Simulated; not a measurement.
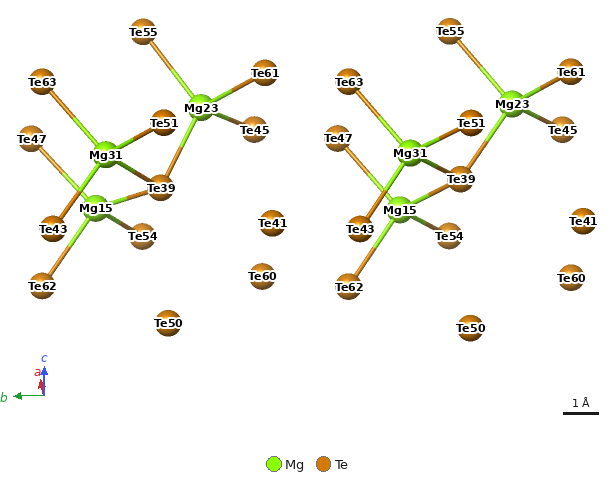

Two geometries of a defect cell of composition Mg₃₁Te₃₂ (cell charge −1), drawn at one scale. One is the start of a relaxation, the other its converged end. The picture is a ball-and-stick view of the atoms within 5.0 Å of the atom that moves most (axes of the cell of the calculation (origin shifted)), seen from a free direction.

Level of theory: DFT, PBEsol, PAW, plane waves. Set-up: plane-wave cutoff 420 eV; k-point mesh 1 × 1 × 1; mesh shifted by (0.25, 0.25, 0.25); collinear spin; atoms relaxed in a fixed cell; force threshold 0.03 eV/Å; at most 80 steps.

Which of the two is the end point?

The left one is the relaxed one. Over 3 geometry steps the energy falls by 0.368 eV per cell of the calculation. The largest force component goes from 0.46 to 0.013 eV/Å. The largest move is that of Te39, 0.33 Å along [−1 −1 −1]. Largest moves by element: Te 0.33 Å, Mg 0.17 Å. The lattice vectors keep their values. Among the contacts that change: Mg23–Te45 2.734 → 2.822 Å, Mg23–Te61 2.746 → 2.822 Å, Mg31–Te39 2.800 → 2.747 Å, Mg31–Te43 2.773 → 2.822 Å. Bond angles that change, for instance: Te39–Mg31–Te63 108.5° → 119.0°, Te39–Mg15–Te47 109.5° → 119.1°, Mg15–Te39–Mg23 110.5° → 102.4°. The run took 6.9 s on 1 × NVIDIA GB200 with 8 threads of Arm Neoverse-V2, peak memory 2.3 GiB.

Limits of the set-up: the cell is charged, on a uniform background, and energies carry no finite-size correction.
